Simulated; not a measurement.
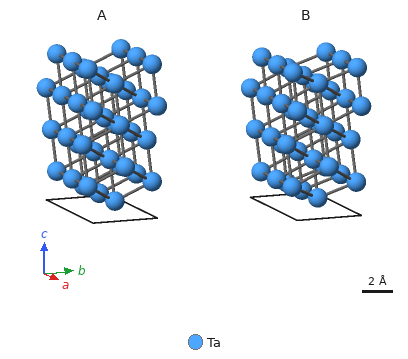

Two geometries of a slab of composition Ta (cut from the Im-3m phase), drawn at one scale. One is the start of a relaxation, the other its converged end. A ball-and-stick model of the 3 × 1 repeat of the cell, outlined in the plane, without the vacuum, seen slightly off an axis.

Level of theory: DFT PBE, scalar-relativistic, plane waves, PAW. Settings: plane-wave cutoff 420 eV; k-point mesh 12 × 8 × 1; occupations gaussian; smearing width 0.1 eV; no spin polarisation; dipole correction; atoms relaxed in a fixed cell; force threshold 0.02 eV/Å; at most 60 steps.

### Which one is relaxed?

Structure B is the relaxed one. The slab is the (2 1 1) face of Ta. The largest moves relative to the structure's centre, 0.27 Å, are those of Ta atoms. The cell stays as it was. Near-neighbour distances that change, for instance: Ta–Ta 2.874 → 2.654 Å, Ta–Ta 3.319 → 3.101 Å, Ta–Ta 2.874 → 2.941 Å, Ta–Ta 3.319 → 3.377 Å. Bond angles that change, for instance: Ta–Ta–Ta 70.5° → 65.3°, Ta–Ta–Ta 109.5° → 114.7°, Ta–Ta–Ta 70.5° → 75.2°. After 4 accepted moves (5 points after the start) the energy has fallen by 0.361 eV per cell of the calculation. The largest force component goes from 1.2 to 0.01 eV/Å. 1 step only repeated the SCF at the same geometry.

A run of the PBE relaxation behind this (8 atoms in its input) took 1.9 min of wall time on 4 threads of Intel Xeon Platinum 8375C (Ice Lake), with a peak memory of 1.1 GiB. Launch command: `dft run input.yaml --threads 4 --pin off --max-ram 9216MiB --backend cpu --events-out ev --progress --plain --runs-dir out`. The host was shared with other jobs. The program was a development build.
